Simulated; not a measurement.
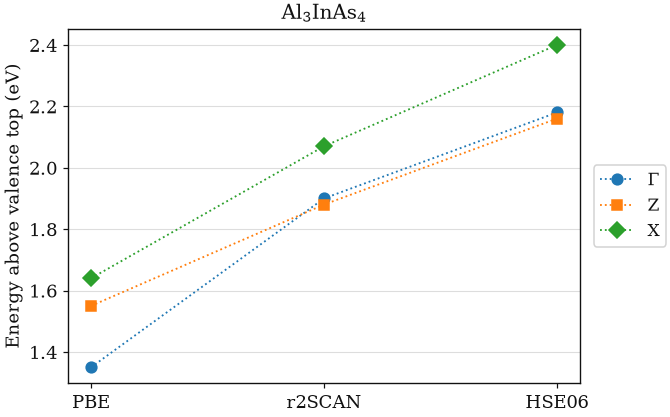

Lowest conduction level at each named k point, counted from the valence-band top at Γ, by several methods on one cell of Al$_{3}$InAs$_{4}$ (ordered alloy on zincblende lattice), space group I-42m, 8 atoms in the primitive cell, relaxed with r2SCAN; a = 5.781 Å, c = 11.543 Å (tetragonal axes). All runs are without spin-orbit coupling and carry no moments. In reduced coordinates of the cell that was run, Z is (0.5, 0.5, −0.5) and X is (0, 0, 0.5).

```csv
method,program,Γ (eV),Z (eV),X (eV)
PBE,unnamed code,1.35,1.55,1.64
r2SCAN,unnamed code,1.90,1.88,2.07
HSE06,unnamed code,2.18,2.16,2.40
```

Q: What does PBE0 give? It was run as: PBE0, built-in PAW set, 4×4×4 k mesh, 420 eV cutoff, fixed occupations.

A: PBE0 keeps the long-range exact exchange that HSE06 screens off, so it lies above HSE06, here by 0.60 eV at Γ. PBE0 gives 2.78 eV at Γ, 2.80 eV at Z and 3.03 eV at X, which is +1.43 eV from PBE at Γ.

Q: Does PBE0 shift these levels rigidly from PBE?

A: The shifts are +1.43 eV at Γ, +1.25 eV at Z and +1.39 eV at X, and at points that aren't plotted +1.49 eV (N), +1.42 eV (P), +1.30 eV (Σ) and +1.39 eV (Y): over the named points that both runs hold, a spread of 0.24 eV on a mean of 1.38 eV, so one shift describes them only roughly.

Q: How do the methods rank at Γ?

A: From low to high: PBE 1.35, r2SCAN 1.90, HSE06 2.18, PBE0 2.78 eV.

Settings. PBE: built-in PAW set, 6×6×6 k mesh, 420 eV cutoff, Fermi-Dirac smearing of 0.02 eV. r2SCAN: built-in PAW set, 6×6×6 k mesh, 500 eV cutoff, fixed occupations. HSE06: built-in PAW set, 4×4×4 k mesh, 420 eV cutoff, fixed occupations.

Spin-orbit coupling is left out, which matters for In and As. The cell was built by a generator and needn't be a form met in nature. r2SCAN, HSE06 and PBE0: the PAW data sets were made with another functional. LDA, GGA and most meta-GGA functionals understate gaps. HSE06 and PBE0: the k mesh is thin for exact exchange. In reduced coordinates of the cell that was run, N is (0, 0.5, 0), P is (0.25, 0.25, 0.25), Σ is (−0.313, 0.313, 0.313) and Y is (−0.125, 0.125, 0.5).

Wall-clock times with 8 atoms in the input: PBE band structure, 14 s; r2SCAN single point, 14 s; HSE06 single point, 2.9 min; PBE0 single point, 2.9 min. They ran on 4 threads of Arm Neoverse V2. Launch command: `dft run input.yaml --threads 4 --pin off --max-ram 6451MiB --backend cpu --events-out ev --progress --plain --runs-dir out`. Each time covers all that its run computed. The hosts were shared with other jobs. The program was a development build.
